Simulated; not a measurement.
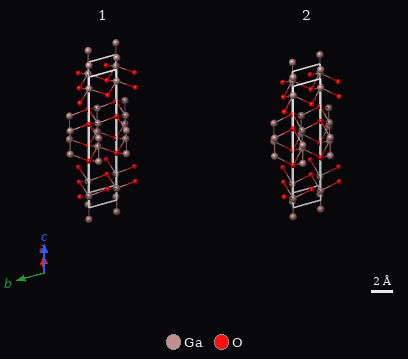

Two geometries of a crystal of GaO (a generated structure, set up in P-6m2) (coarse preliminary run), drawn at one scale. One is the start of a relaxation, the other its converged end. A ball-and-stick model of the cell of the calculation, seen from a free direction.

These are results of DFT PBE, scalar-relativistic, plane waves, PAW, not measurements. Set-up: plane-wave cutoff 420 eV; k-point mesh 6 × 6 × 2; occupations gaussian; smearing width 0.1 eV; no spin polarisation; cell and atoms relaxed; force threshold 0.05 eV/Å; at most 80 steps.

**Which geometry has the lower energy?**

Structure 1 is the relaxed one. After 6 accepted moves (8 points after the start) the energy has fallen by 579 meV per atom. Largest force component: 11 eV/Å at the start, 0.022 eV/Å at the end. The pressure goes from 8.71 to −0.06 GPa. At 2 points the geometry stayed and the basis and grid were re-selected for the new cell (energy shift of 4.5 meV per atom at most each time). The largest moves relative to the cell, 0.20 Å, are those of Ga atoms. By element the largest moves are Ga 0.20 Å, O 0.13 Å. Cell: a = b 3.075 → 3.105 Å (+1.0 %), c 13.077 → 14.071 Å (+7.6 %). Volume +9.7 %. Near-neighbour distances that change, for instance: Ga–Ga 1.962 → 2.507 Å, Ga–O 2.028 → 1.935 Å. Among the angles between lasting bonds that change: Ga–O–Ga 98.6° → 106.7°, O–Ga–O 98.6° → 106.7°, Ga–Ga–O 118.9° → 112.1°. The space group stays P-6m2 (No. 187). The run took 45 s on 2 threads of Intel(R) Xeon(R) Platinum 8259CL CPU @ 2.50GHz (Skylake/Cascade Lake), on a shared host, peak memory 0.45 GiB.

Limits of the set-up: without a dispersion correction the spacing of layers or molecules that only dispersion holds together is unreliable.
